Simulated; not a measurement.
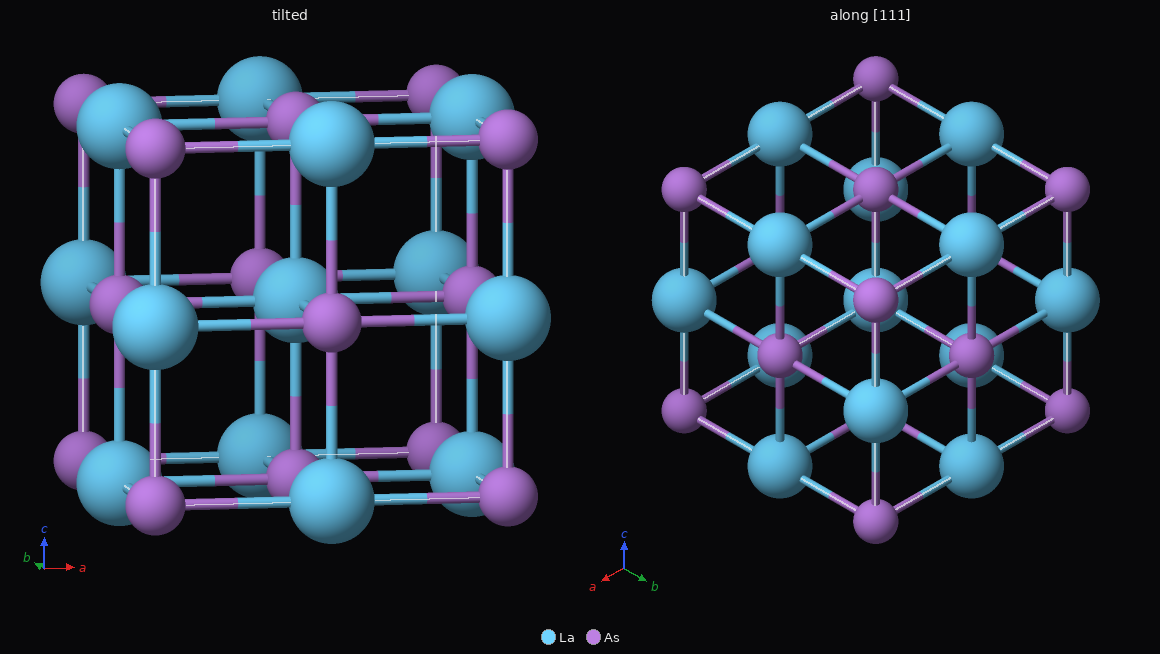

Structure drawing (ball-and-stick), viewed slightly off an axis and along [111]. One conventional unit cell is outlined, and atoms on its boundary appear in each equivalent place. Cell: a = 6.336 Å, b = 6.336 Å, c = 6.336 Å, α = 90.00°, β = 90.00°, γ = 90.00°.

Notes on the structure:

- The compound is LaAs.
- The atoms follow space group Fm-3m (No. 225); the Bravais lattice is face-centred cubic.
- Type of structure: rock salt (NaCl type).
- Counting shared atoms by their share gives 4 La, 4 As, or 8 atoms.
- Each La atom is coordinated by six As in an octahedral arrangement at about 3.2 Å. Each As atom has six La in an octahedral arrangement at about 3.2 Å around it.
- The bonds build a three-dimensional framework.

The model was built from a structure type known for this compound. The cell was then strained or its atoms displaced on purpose. The program was used for an electronic-structure calculation on it.

The PBE single point behind this (2 atoms in its input) took 1.1 s of wall time on 2 threads of Intel Xeon Platinum 8488C (Sapphire Rapids), with a peak memory of 0.44 GiB. The host was shared with other jobs. The program was a development build.
